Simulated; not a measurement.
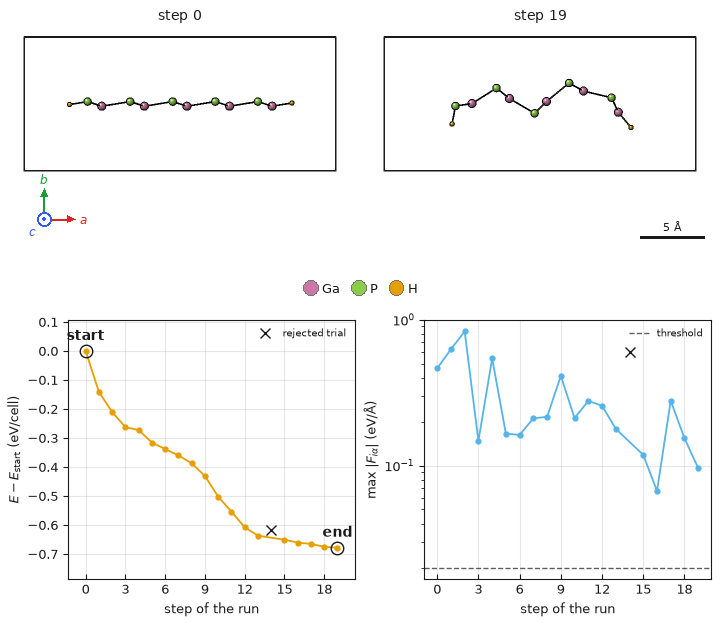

First and last geometry of a relaxation of a wire of composition Ga₅P₅H₂, with the history of the run. The picture is a ball-and-stick view of the 2 repeat of the cell, with the vacuum cut short, seen along the c axis.

Case: zigzag ribbon, 5 formula units a period, edges capped with H, edge spins parallel.

Computed with DFT PBEsol, scalar-relativistic, plane waves, PAW.

Input
```yaml
crystal:
  lattice:
    - [26.4, 0.0, 0.0]
    - [0.0, 9.7, 0.0]
    - [0.0, 0.0, 3.8580479846]
  atoms:
    - { symbol: Ga, position: [0.2651706784, 0.4812569258, 0.5] }
    - { symbol: Ga, position: [0.3917300558, 0.4812569258, 1.0] }
    - { symbol: Ga, position: [0.5182894332, 0.4812569258, 0.5] }
    - { symbol: Ga, position: [0.6448488106, 0.4812569258, 1.0] }
    - { symbol: Ga, position: [0.771408188, 0.4812569258, 0.5], spin: 1.0 }
    - { symbol: P, position: [0.2229842192, 0.5187430742, 1.0], spin: 1.0 }
    - { symbol: P, position: [0.3495435966, 0.5187430742, 0.5] }
    - { symbol: P, position: [0.4761029741, 0.5187430742, 1.0] }
    - { symbol: P, position: [0.6026623515, 0.5187430742, 0.5] }
    - { symbol: P, position: [0.7292217289, 0.5187430742, 1.0] }
    - { symbol: H, position: [0.8301009921, 0.5073336244, 0.5] }
    - { symbol: H, position: [0.1698990079, 0.4951577799, 0.0] }
basis:
  ecutwfc: 420
kpoints:
  mp_grid: { grid: [1, 1, 14] }
hamiltonian:
  xc: pbesol
scf:
  occupations: { method: gaussian, width: 0.05 }
output:
  forces: true
  stress: true
  eigenvalues: true
  populations: true
  write_density: true
  write_potential: true
  elf: true
  volumetric_format: npy
magnetization:
  spin_polarized: true
relax:
  adjacent_minimum: "off"
  f_tol: 0.02
  max_steps: 45
  cell: { fix: [a, b, alpha, beta, gamma], stress_tol: 0.03 }
```

Launched with:
```bash
dft run input.yaml --threads 4 --pin off --max-ram 11264MiB --backend cpu --events-out ev --progress --plain --runs-dir out
```

### Did the run converge, and what did it change?

The run was cut off at its time limit before the relaxation converged, so the last structure is only a point on the way. H11 moves most relative to the centre of the atoms: 2.53 Å. Largest moves by element: H 2.53 Å, P 1.54 Å, Ga 1.28 Å. Along the periodic axis the drawn cell goes c 7.716 → 7.558 Å (−2.1 %). Some distances before and after: Ga1–P6 2.257 → 2.298 Å, Ga2–P7 2.257 → 2.295 Å, Ga1–P7 2.257 → 2.279 Å, Ga5–H11 1.570 → 1.555 Å. Bond angles that change, for instance: Ga2–P8–Ga3 117.5° → 98.4°, Ga1–P7–Ga2 117.5° → 100.5°, Ga1–P6–H12 117.5° → 100.6°. After 18 accepted moves (19 points after the start) the energy has fallen by 0.678 eV per cell of the calculation. Largest force component: 0.46 eV/Å at the start, 0.096 eV/Å at the end. The line search rejected the trial step at point 14 of the run, counted from 0. The program noted that the starting moments weren't kept. The run took 42 min on 4 threads of Intel(R) Xeon(R) Processor @ 2.50GHz (Skylake/Cascade Lake) (shared host), peak memory 2.1 GiB.

```csv
step,"E − E(0), meV/atom","largest force component, eV/Å",note
0,0.00,0.4641,
1,-11.72,0.6277,
2,-17.51,0.8319,
3,-21.87,0.1474,
4,-22.69,0.5434,
5,-26.27,0.1655,
6,-28.14,0.1624,
7,-29.98,0.2110,
8,-32.24,0.2158,
9,-35.90,0.4122,
10,-41.83,0.2115,
11,-46.13,0.2773,
12,-50.62,0.2572,
13,-53.03,0.1786,
14,-51.44,0.5988,rejected
15,-54.21,0.1183,
16,-55.02,0.0670,
17,-55.41,0.2782,
18,-56.20,0.1541,
19,-56.53,0.0961,
```
